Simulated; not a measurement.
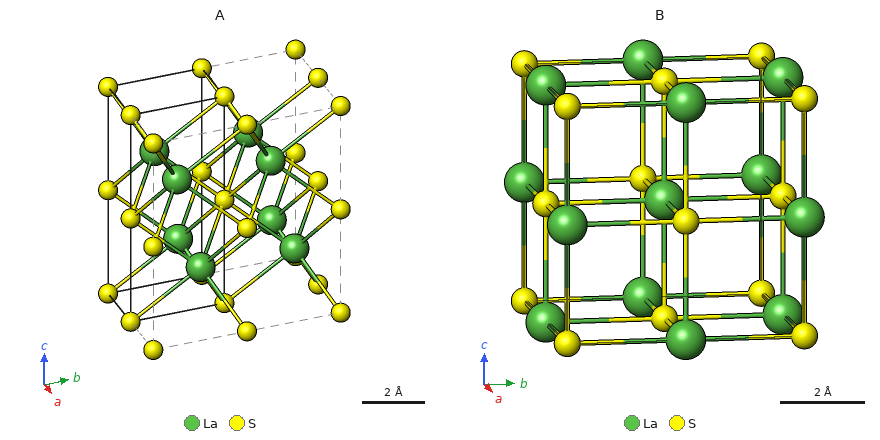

Two structures of LaS, each relaxed to rest (conventional cells in solid outline, small ones repeated, not to one scale). Method: DFT PBEsol, scalar-relativistic, plane waves, PAW, without spin polarisation.

**Describe A and B.**

A: anti-NiAs type, P6_3/mmc. B: rock salt (NaCl type), Fm-3m.

**Which structure is more stable?**

B is lower, by 70 meV/atom at this level of theory (energies at zero smearing). Volumes: A 24.6, B 24.5 Å³/atom.

One or both may be structure types tried for this composition rather than known phases.

Of two timed runs behind this, the shorter took 1.5 s of wall time and the longer 28 s, on 4 threads of Arm Neoverse N1 or Intel Xeon Platinum 8259CL (Skylake/Cascade Lake). Shared hosts; development build.
